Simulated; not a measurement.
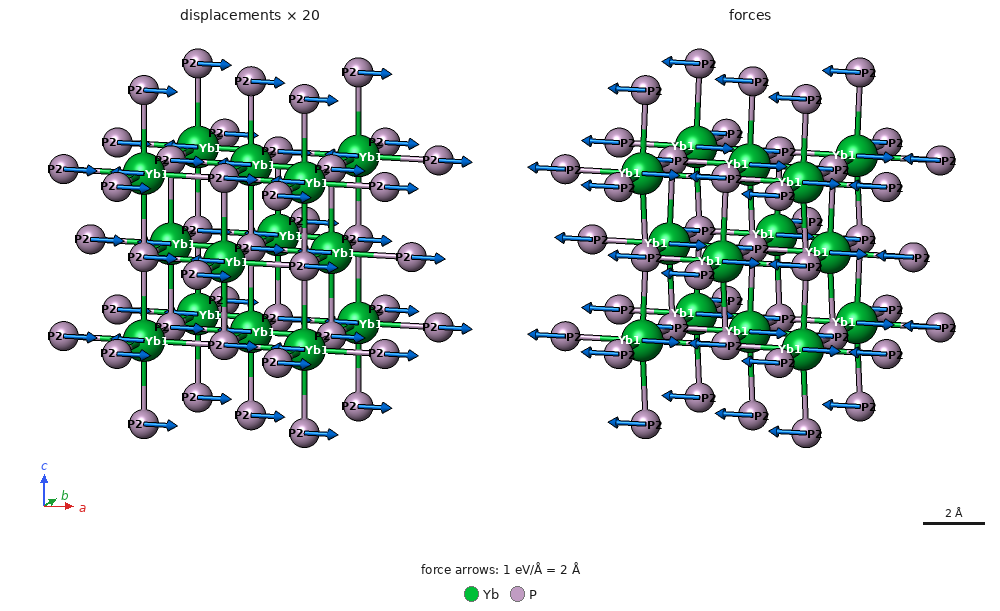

Left: crystalline YbP (a generated structure, set up in Fm-3m), with blue arrows for the displacements applied to it. Right: the displaced structure with the computed forces. The picture is a ball-and-stick view of the conventional cell (4 times the calculation's cell), seen slightly off an axis. Lengths and directions refer to the drawn axes.

Theory: DFT, PBE, PAW with the program's default frozen-core files, scalar-relativistic. (plane-wave cutoff 420 eV; k-point mesh 11 × 11 × 11; occupations fermi dirac; smearing width 0.03 eV; no spin polarisation)

> How do the forces relate to the distortion?

Atoms are displaced by 0.06 Å: P2 0.06 Å along +a, Yb1 0.06 Å along −a. No relaxation follows. It costs 19.8 meV per atom. The pressure goes from 0.0 to 0.4 GPa. The principal stresses (compression positive) are 1.5 GPa along a and −0.1 GPa across it. The largest forces, 0.67 eV/Å, act on Yb1 and P2; on Yb1 it points along +a. The forces point straight back along the displacements (cosine −1.00). Near-neighbour distances before and after: P–Yb 2.806 → 2.686 to 2.926 Å. The space group (tolerance 0.01 Å) goes from Fm-3m (No. 225) to I4mm (No. 107).

Two timed runs behind this (inputs of 2 atoms) needed 10 s of wall time each, on one thread (processor not recorded). The program was a development build.
